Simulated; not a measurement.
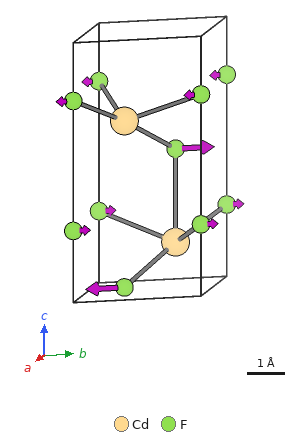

One vibrational mode of crystalline CdF₂ (a generated structure) at the zone centre. The purple arrows are the displacements of the atoms (eigenvector over the root of the mass), of arbitrary overall length and sign. The picture is a ball-and-stick view of the cell of the calculation, seen slightly off an axis.

The calculation used an electronic-structure code, DFT PBE+D3(BJ), scalar-relativistic, plane waves, PAW. (plane-wave cutoff 420 eV; k-point mesh 6 × 6 × 4; occupations fixed; no spin polarisation)

Frequencies are those without the non-analytic (LO–TO) term.

Give the symmetry, activity and frequency of this mode.

Answer. This is the E₂ mode (doubly degenerate; one member of the set is drawn) at 230 cm⁻¹, optical level 4 of 10, counted from below, Raman-active by symmetry. The Cd atoms hardly move; atoms of one kind move against one another, with no net shift of any sublattice; it stretches the Cd–F bonds (2.34 Å); the kinetic energy is shared as F 99 %, Cd 1 %.

Timing: the PBE+D3(BJ) phonon run behind this took 5.6 min (wall time) on one thread of Intel Xeon at 2.7 GHz, with a peak memory of 0.99 GiB. The command was `dft run input.yaml --threads 1 --pin off --max-ram 2560MiB --backend cpu --events-out ev --progress --plain --runs-dir out`. The host was shared, and the program was a development build.
